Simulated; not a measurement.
# Ti$_{2}$Sb: one change and its effect

System: Ti$_{2}$Sb (3 atoms in the cell).
Method of run 1: DFT, PBE, plane waves, PAW, Ueff = 4 eV on Ti d, no spin polarisation.

The structure is a generated one, with these elements put on the sites of a known structure type; it need not be a known phase. Text and figures count atoms from 1; the logs count them from 0 in places.

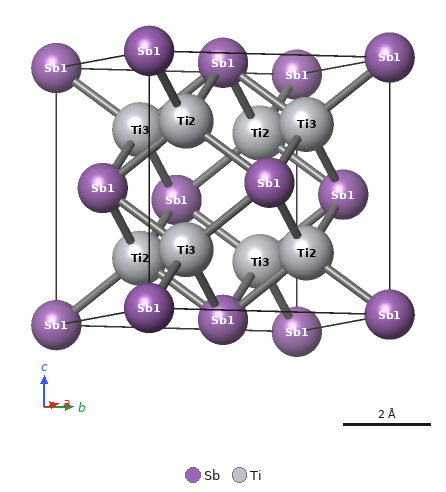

**Figure 1.** The structure as given in the input (ball-and-stick view of the cell 4 times as large as that of the calculation, set on its symmetry axes, seen at an oblique angle; atoms are numbered from 1 in the order of the input).

Input file, run 1:
```yaml
crystal:
  lattice:
    - [0.0, 2.981727, 2.981727]
    - [2.981727, 0.0, 2.981727]
    - [2.981727, 2.981727, 0.0]
  atoms:
    - { symbol: Sb, position: [0.0, 0.0, 0.0] }
    - { symbol: Ti, position: [0.25, 0.25, 0.25] }
    - { symbol: Ti, position: [0.75, 0.75, 0.75] }
  symmetry: { tolerance: 0.0003 }
kpoints:
  mp_grid: { grid: [5, 5, 5], shift: [0, 0, 0] }
magnetization:
  spin_polarized: false
scf:
  occupations: { method: cold, width: 0.0131 }
hamiltonian:
  pseudopotentials: { kind: paw }
  xc: pbe
  hubbard: { sites: [{ species: Ti, l: d, u_eff: 4.0 }], double_counting: amf }
basis:
  ecutwfc: 420
output:
  forces: true
  stress: true
  eigenvalues: true
```

Launched with:
```bash
dft run input.yaml --threads 1 --pin off --max-ram 2560MiB --backend cpu --events-out ev --progress --plain --runs-dir out
```

Hardware: 1 thread of Arm Neoverse V1, 24 GiB of memory available, shared host.

Output, shortened to warnings, some set-up lines, iterations and results (run 1):
```
Basis set: ecut = 420 eV, 1037 PW (Γ), exchange–correlation on 60×60×60 points (8 copies of the dense FFT grid, shifted against one another)
Symmetry: 48 space group operations
k-points: 10 of 125
Initial density: superposition of atomic densities (chi_scale 0.1, normalization cell, long waves kept (reshape's long-wave potential 0.00 eV rms))
[...]
SCF iter   1: F=—  HF=-11483.516813 eV  |F-HF|=—  |Δ(HF+E_count)|=         —  Δρ=5.03e-2  dr2=1.35e0  ethr=3.10e-3  ⟨swp⟩=5.5  Hψ=1046  notcnv=0
SCF iter   2: F=—  HF=-11483.674978 eV  |F-HF|=—  |Δ(HF+E_count)|=   1.58e-1  S|Δr|=    0.00e0  Δρ=3.03e-2  dr2=3.53e-1  ethr=3.10e-3  ⟨swp⟩=3.0  Hψ=497  notcnv=0  defer=6
SCF iter   3: F=—  HF=-11483.869202 eV  |F-HF|=—  |Δ(HF+E_count)|=   1.94e-1  S|Δr|=    0.00e0  Δρ=2.19e-2  dr2=1.96e-1  ethr=9.04e-4  ⟨swp⟩=3.2  Hψ=540  notcnv=0  defer=6
SCF iter   4: F=—  HF=-11484.006677 eV  |F-HF|=—  |Δ(HF+E_count)|=   1.37e-1  S|Δr|=    0.00e0  Δρ=3.76e-3  dr2=3.34e-3  ethr=5.02e-4  ⟨swp⟩=2.7  Hψ=422  notcnv=0  defer=6
SCF iter   5: F=—  HF=-11484.013629 eV  |F-HF|=—  |Δ(HF+E_count)|=   6.95e-3  S|Δr|=    0.00e0  Δρ=1.28e-3  dr2=4.67e-4  ethr=8.55e-6  ⟨swp⟩=3.0  Hψ=471  notcnv=0  defer=6
SCF iter   6: F=—  HF=-11484.014158 eV  |F-HF|=—  |Δ(HF+E_count)|=   5.30e-4  S|Δr|=    0.00e0  Δρ=2.46e-4  dr2=1.56e-5  ethr=1.20e-6  ⟨swp⟩=2.0  Hψ=439  notcnv=0  defer=6
SCF iter   7: F=—  HF=-11484.014182 eV  |F-HF|=—  |Δ(HF+E_count)|=   2.39e-5  S|Δr|=    0.00e0  Δρ=1.87e-5  dr2=1.17e-7  ethr=4.00e-8  ⟨swp⟩=2.1  Hψ=314  notcnv=0  defer=6
SCF iter   8: F=-11484.014182 eV  HF=-11484.014182 eV  |F-HF|=3.64e-10  |Δ(HF+E_count)|=   1.12e-9  S|Δr|=    0.00e0  Δρ=2.35e-6  dr2=1.60e-9  ethr=2.56e-10  ⟨swp⟩=7.5  …
SCF 1 converged in 8 iterations: F = -11484.014182 eV  dr2 = 1.60e-9
SCF converged after 8 iterations
Stability not checked: this state was not tested for a lower state beside it, because cold or Methfessel-Paxton smearing, or corrected tetrahedra, fill the levels in a way that the test cannot read (fill_not_monotonic; see scf.lower_state_search)
Free energy (F): -11484.014182 eV
Harris-Foulkes:  -11484.014182 eV  (|F-HF|=3.64e-10)
Internal energy: -11484.014031 eV  (E = F + TS)
E sigma→0 (E₀):  -11484.014132 eV
Entropy (-TS):   -0.000151 eV (-0.050 meV/atom)
Fermi energy:    14.705326 eV
--- Per-component energies (eV) ---
  E_band       = -371.523486
  E_kinetic    = 770.523367
  E_local      = -3083.501076  (includes V_loc(G=0)·N_el)
  E_nonlocal   = 385.816846
  E_hartree    = 1376.334773
  E_xc         = -339.318684
  E_vxc        = -348.322273  (∫ρ·V_xc dr)
  E_hubbard    = -1.265704  (on-site DFT+U / exact-exchange correction)
  E_vhub       = -2.531435  (the Hubbard potential's part of the band-sum identity)
  E_paw        = -6676.923752  (= ΣΔE_a)
  E_vpaw       = -846.177721  (= ΣTr[D̂ρ^β])
  E_aug_tail   = 0.000243  (compensation charges beyond the density's cutoff)
  E_ewald      = -3915.680046
  E_smearing   = -0.000151  (= −TS)
  E_closure    = 0.000000  (closes the sum)
  Σ components = -11484.014182   (vs F -11484.014182, Δ=0.00e0)
DFT+U double counting: amf (around mean field; hamiltonian.hubbard.double_counting)
--- Forces (eV/Å), atoms counted from 1 ---
  atom   1  Sb    -0.00000000     0.00000000    -0.00000000
  atom   2  Ti     0.00000000     0.00000000     0.00000000
  atom   3  Ti     0.00000000     0.00000000     0.00000000
  max |Σ_I F_I| component: 2.31e-18 eV/Å
--- Stress (GPa, compression-positive) ---
       32.789926      -0.000000       0.000000
        0.000000      32.789926      -0.000000
        0.000000      -0.000000      32.789926
  P = ⅓ Tr σ = 32.7899 GPa (327.899 kbar)
Occupation matrices written to [file]
```

The input of run 2 differs as follows (lines with − go, lines with + come):
```diff
-  hubbard: { sites: [{ species: Ti, l: d, u_eff: 4.0 }], double_counting: amf }
```

What does this change do to the results?

The total energies belong to different models, so their difference says nothing on which is more stable or more accurate. The pressure goes from 32.79 to 29.62 GPa. The SCF takes 6 iterations against 8. The two runs start from different initial densities, which also moves the count.

Output, shortened to warnings, some set-up lines, iterations and results (run 2):
```
Basis set: ecut = 420 eV, 1037 PW (Γ), exchange–correlation on 60×60×60 points (8 copies of the dense FFT grid, shifted against one another)
Symmetry: 48 space group operations
k-points: 10 of 125
Initial density: superposition of atomic densities (neutral atoms: chi_scale 0, normalization atom), corrected by the library's trained network
[...]
SCF iter   1: F=—  HF=-11483.144143 eV  |F-HF|=—  |Δ(HF+E_count)|=         —  Δρ=4.31e-3  dr2=1.35e-2  ethr=1.77e-3  ⟨swp⟩=5.8  Hψ=1109  notcnv=0
SCF iter   2: F=—  HF=-11483.141086 eV  |F-HF|=—  |Δ(HF+E_count)|=   3.06e-3  S|Δr|=    0.00e0  Δρ=1.94e-3  dr2=1.35e-3  ethr=3.45e-5  ⟨swp⟩=2.8  Hψ=438  notcnv=0  defer=6
SCF iter   3: F=—  HF=-11483.141006 eV  |F-HF|=—  |Δ(HF+E_count)|=   7.96e-5  S|Δr|=    0.00e0  Δρ=7.98e-4  dr2=1.55e-4  ethr=3.47e-6  ⟨swp⟩=3.0  Hψ=468  notcnv=0  defer=6
SCF iter   4: F=—  HF=-11483.141099 eV  |F-HF|=—  |Δ(HF+E_count)|=   9.27e-5  S|Δr|=    0.00e0  Δρ=3.14e-4  dr2=2.48e-5  ethr=3.98e-7  ⟨swp⟩=2.0  Hψ=283  notcnv=0  defer=6
SCF iter   5: F=—  HF=-11483.141111 eV  |F-HF|=—  |Δ(HF+E_count)|=   1.13e-5  S|Δr|=    0.00e0  Δρ=6.73e-5  dr2=8.11e-7  ethr=6.35e-8  ⟨swp⟩=2.0  Hψ=284  notcnv=0  defer=6
SCF iter   6: F=-11483.141112 eV  HF=-11483.141112 eV  |F-HF|=9.24e-9  |Δ(HF+E_count)|=   1.05e-6  S|Δr|=    0.00e0  Δρ=5.90e-6  dr2=6.83e-9  ethr=2.56e-10  ⟨swp⟩=6.8  Hψ=948 …
SCF 1 converged in 6 iterations: F = -11483.141112 eV  dr2 = 6.83e-9
SCF converged after 6 iterations
Stability not checked: this state was not tested for a lower state beside it, because cold or Methfessel-Paxton smearing, or corrected tetrahedra, fill the levels in a way that the test cannot read (fill_not_monotonic; see scf.lower_state_search)
Free energy (F): -11483.141112 eV
Harris-Foulkes:  -11483.141112 eV  (|F-HF|=9.24e-9)
Internal energy: -11483.140961 eV  (E = F + TS)
E sigma→0 (E₀):  -11483.141061 eV
Entropy (-TS):   -0.000151 eV (-0.050 meV/atom)
Fermi energy:    15.072128 eV
--- Per-component energies (eV) ---
  E_band       = -372.165622
  E_kinetic    = 769.754452
  E_local      = -3080.423284  (includes V_loc(G=0)·N_el)
  E_nonlocal   = 385.405434
  E_hartree    = 1373.683432
  E_xc         = -339.078498
  E_vxc        = -348.044378  (∫ρ·V_xc dr)
  E_paw        = -6676.802696  (= ΣΔE_a)
  E_vpaw       = -846.225279  (= ΣTr[D̂ρ^β])
  E_aug_tail   = 0.000244  (compensation charges beyond the density's cutoff)
  E_ewald      = -3915.680046
  E_smearing   = -0.000151  (= −TS)
  E_closure    = 0.000000  (closes the sum)
  Σ components = -11483.141112   (vs F -11483.141112, Δ=0.00e0)
--- Forces (eV/Å), atoms counted from 1 ---
  atom   1  Sb    -0.00000000     0.00000000    -0.00000000
  atom   2  Ti     0.00000000    -0.00000000     0.00000000
  atom   3  Ti     0.00000000    -0.00000000    -0.00000000
  max |Σ_I F_I| component: 1.39e-17 eV/Å
--- Stress (GPa, compression-positive) ---
       29.623796      -0.000000       0.000000
        0.000000      29.623796       0.000000
       -0.000000       0.000000      29.623796
  P = ⅓ Tr σ = 29.6238 GPa (296.238 kbar)
```

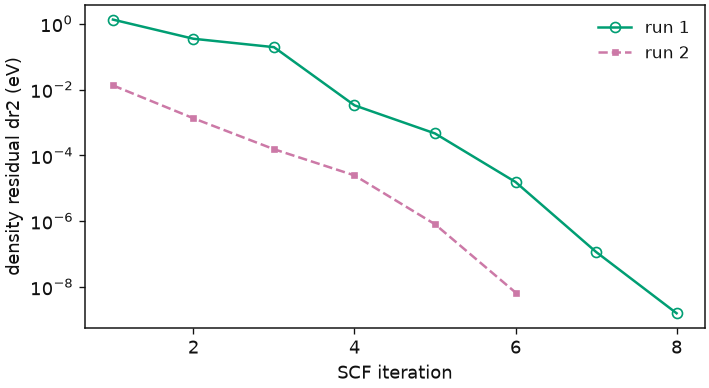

**Figure 2.** Convergence of the two runs: density residual dr2 against the SCF iteration. Run 1 takes 8 iterations in all, and run 2 takes 6.

The two runs side by side:

| quantity | run 1 | run 2 |
| --- | --- | --- |
| outcome | converged | converged |
| free energy per atom (eV) | −3828.0047 | −3827.7137 |
| pressure (GPa) | 32.79 | 29.62 |
| largest force (eV/Å) | 0.000 | 0.000 |
| SCF iterations | 8 | 6 |
| irreducible k-points | 10 | 10 |
| plane waves at Γ | 1037 | 1037 |
| wall time (shared host) | 2.2 s | 1.1 s |

For run 1: The cell is under a pressure of 33 GPa at this level, so it is not at its volume of zero pressure. For run 2: The cell is under a pressure of 30 GPa at this level, so it is not at its volume of zero pressure.
